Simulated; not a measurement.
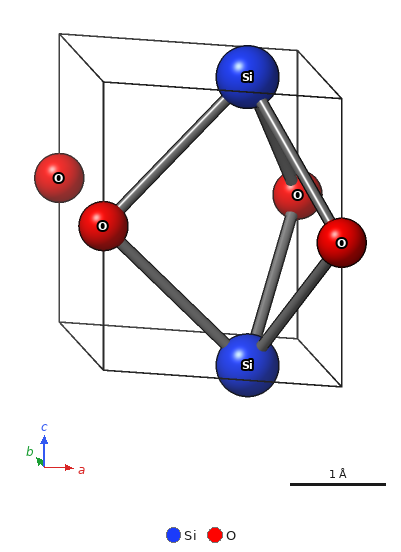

Lattice vibrations of crystalline SiO (a generated structure), at the zone centre. The picture is a ball-and-stick view of the cell of the calculation, seen slightly off an axis.

Theory: DFT PBEsol, scalar-relativistic, plane waves, PAW.

Input
```yaml
crystal:
  lattice:
    - [2.6680129068, 0.0, 0.0]
    - [-1.3340064534, 2.3105669549, 0.0]
    - [0.0, 0.0, 3.0920349499]
  atoms:
    - { symbol: Si, position: [0.6666666667, 0.3333333333, 0.0] }
    - { symbol: O, position: [0.0, 0.0, 0.5] }
basis:
  ecutwfc: 420
kpoints:
  mp_grid: { grid: [18, 18, 16] }
hamiltonian:
  xc: pbesol
scf:
  occupations: { method: fermi_dirac, width: 0.15 }
output:
  eigenvalues: true
phonons:
  method: dfpt
  eigenvectors: true
  qmesh: [6, 6, 4]
  temperatures: { t_max: 1000, t_step: 100 }
  qpath:
    path:
      - [[0.0, 0.0, 0.0], [0.5, 0.0, 0.0], [0.33333333, 0.33333333, 0.0], [0.0, 0.0, 0.0], [0.0, 0.0, 0.5], [0.5, 0.0, 0.5], [0.33333333, 0.33333333, 0.5], [0.0, 0.0, 0.5]]
      - [[0.5, 0.0, 0.5], [0.5, 0.0, 0.0]]
      - [[0.33333333, 0.33333333, 0.5], [0.33333333, 0.33333333, 0.0]]
    npoints: 8
```

Launched with:
```bash
dft run input.yaml --threads 2 --pin off --max-ram 7168MiB --backend cpu --events-out ev --progress --plain --runs-dir out
```

The frequencies depend somewhat on the k-mesh and the smearing.

List the optical modes.

Answer. The calculation's cell holds 2 atoms, so there are 3 optical modes, in 2 levels. The optical modes span A₂″ + E′. Two levels are unstable (imaginary frequency).

```tsv
level	symmetry	frequency (cm⁻¹)	activity
1	A₂″	501i	infrared-active
2	E′	293i	infrared- and Raman-active
```

In this calculation the crystal has no gap, so free carriers would screen its infrared response.

The displacement patterns (one member of each degenerate set):

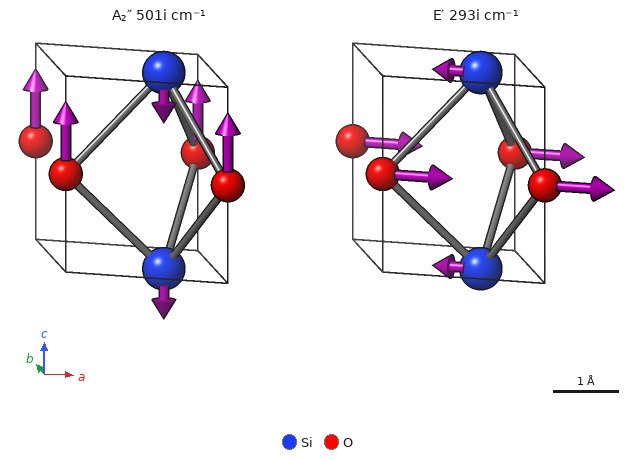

The PBEsol phonon run behind this took 10 min of wall time on 2 threads of Intel Xeon 6975P-C (Granite Rapids), with a peak memory of 2.4 GiB. The host was shared with other jobs. The program was a development build.
